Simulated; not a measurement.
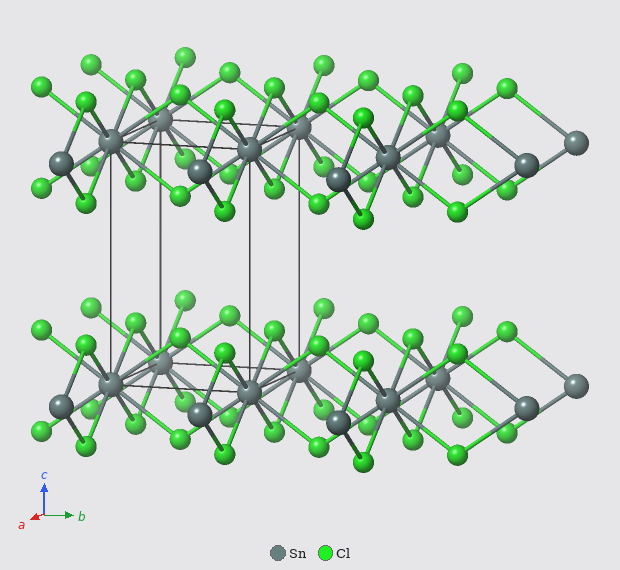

SnCl4 (space group P4/mmm, No. 123). Coordinates: coordinates from a relaxation with DFT PBE, scalar-relativistic, plane waves, PAW; the starting structure was generated, so it need not be a known form of this composition.

Bonds are taken as Cl–Sn below 3.1 Å; no other contact counts. Atoms with one bond or none are removed and atoms with two bonds are replaced by edges, until no such atom is left. Two bridges between the same pair of nodes count as one edge.

Question: What kind of net remains, and which atoms are its nodes?

Answer: A uninodal 4-connected, two-periodic (layers) net: Sn is a 4-connected node. Cl becomes part of the edges.

Question: Which named net is it?

Answer: It is the sql net, known from the square lattice.

Question: How do the layers lie?

Answer: The layers lie parallel to (001).

Question: Give the point symbol of each node (shortest cycle at each angle).

Answer: Sn: 4⁴·6².

The simplified net, drawn on the atoms' positions. Nodes are coloured by element. One layer is drawn. Short stubs are edges that leave the cut-out.

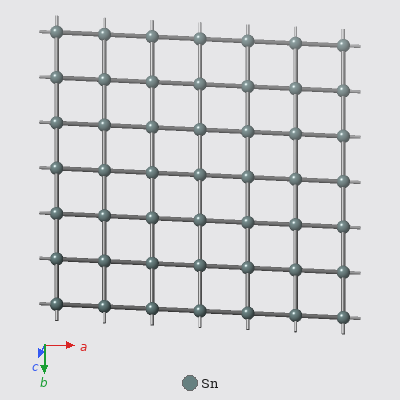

Timing: the PBE cell relaxation behind this (5 atoms in its input) needed 65 s (wall time) on one thread of Intel Xeon Platinum 8488C (Sapphire Rapids), with a peak memory of 0.57 GiB. Launch command: `dft run input.yaml --threads 1 --pin off --max-ram 2048MiB --backend cpu --events-out ev --progress --plain --runs-dir out`. The host was shared, and the program was a development build.
